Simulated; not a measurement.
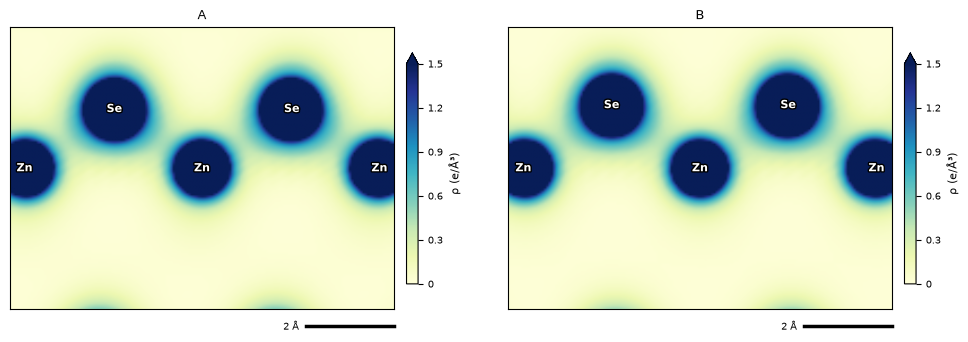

ZnSe. The valence charge density (pseudo) of two cells that differ in size and shape, on the (011̄) plane of each (indices in the axes of the calculation cell), at one length scale and on one colour scale; one has 21.5 and the other 23.1 Å³ an atom.

These are results of DFT, PBE, plane waves, PAW, not measurements.

In a PAW calculation such maps are meaningful between the atoms, not at the nuclei.

The larger cell:

```yaml
crystal:
  lattice:
    - [-0.02936, 2.83139, 2.83139]
    - [2.83139, -0.02936, 2.83139]
    - [2.83139, 2.83139, -0.02936]
  atoms:
    - { symbol: Zn, position: [0.99916, 0.99916, 0.99916] }
    - { symbol: Se, position: [0.25084, 0.25084, 0.25084] }
```

The smaller cell: a = 4.025 Å, b = 4.025 Å, c = 4.025 Å, α = 57.08°, β = 57.08°, γ = 57.08°.

> Which panel shows the smaller cell, and what does the compression change?

Panel A is the smaller cell, by 7 % in volume. From the larger cell to the smaller, one Zn–Se contact goes from 2.47 to 2.40 Å, and the density at its midpoint from 0.45 to 0.5 e/Å³; the pressure goes from 1.3 to 6 GPa; the Kohn–Sham gap goes from 1.2 eV to 1.3 eV.

Of two timed runs behind this (PBE single point; inputs of 2 atoms), the shorter took 2.2 s of wall time and the longer 2.3 s, on 2 threads of AMD EPYC 7R13 (Zen 3). Launch command: `dft run input.yaml --threads 2 --pin off --max-ram 20275MiB --backend cpu --events-out ev --progress --plain --runs-dir out`. The hosts were shared, so the times are rough. The program was a development build.
